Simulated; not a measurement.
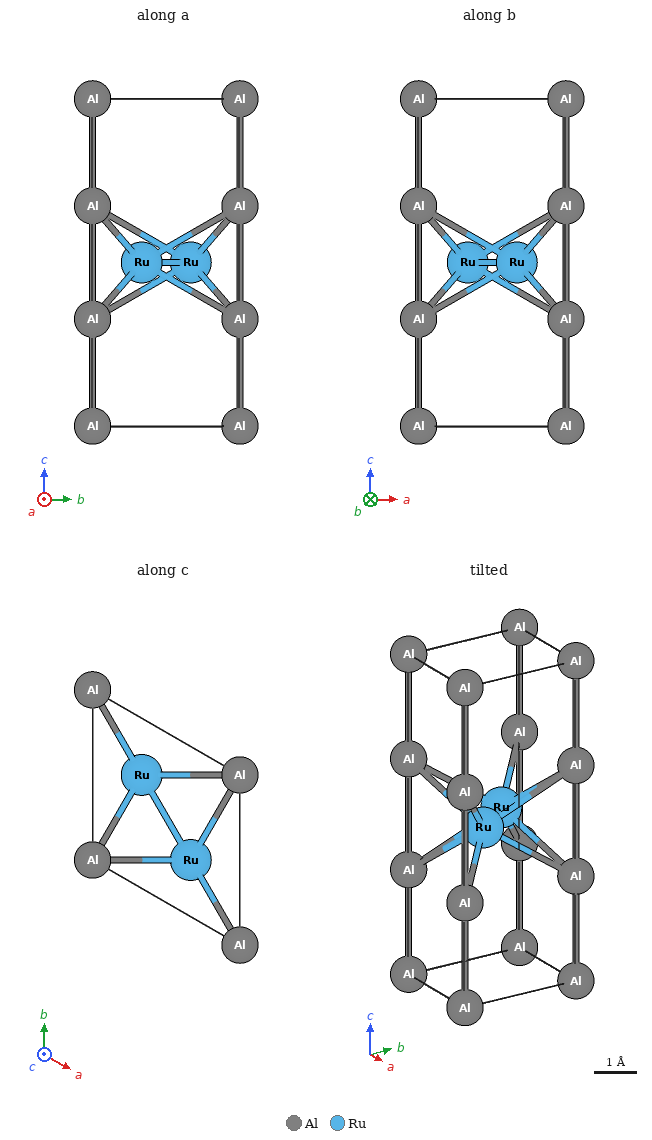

The crystal in a ball-and-stick representation, seen along the a axis, along the b axis, along the c axis and slightly off an axis. The conventional unit cell is drawn as a box.

Lattice parameters: a = 4.143 Å, b = 4.143 Å, c = 7.966 Å, α = 90.00°, β = 90.00°, γ = 120.00°. Put a along x and b in the xy plane.

Q: Reconstruct the structure as a POSCAR file, with free fractional coordinates to two decimals.

A:
```
Al Ru
1.0
     4.143    0.000    0.000
    -2.072    3.588    0.000
     0.000    0.000    7.966
Al Ru
3 2
Direct
  0.00 0.00 0.67
  0.00 0.00 0.33
  0.00 0.00 0.00
  0.3333 0.6667 0.50
  0.6667 0.3333 0.50
```

Starting structure: a random cell made by a generator, so it need not be a real form of the compound. Earlier steps of the study may have refined or changed the cell and positions. A calculation with the program used it as input.

Run time: the PBE single point behind this (5 atoms in its input) took 27 s (wall time) on one thread of Intel Xeon at 2.5 GHz (Skylake/Cascade Lake), with a peak memory of 0.43 GiB. The host was shared with other jobs. The program was a development build.
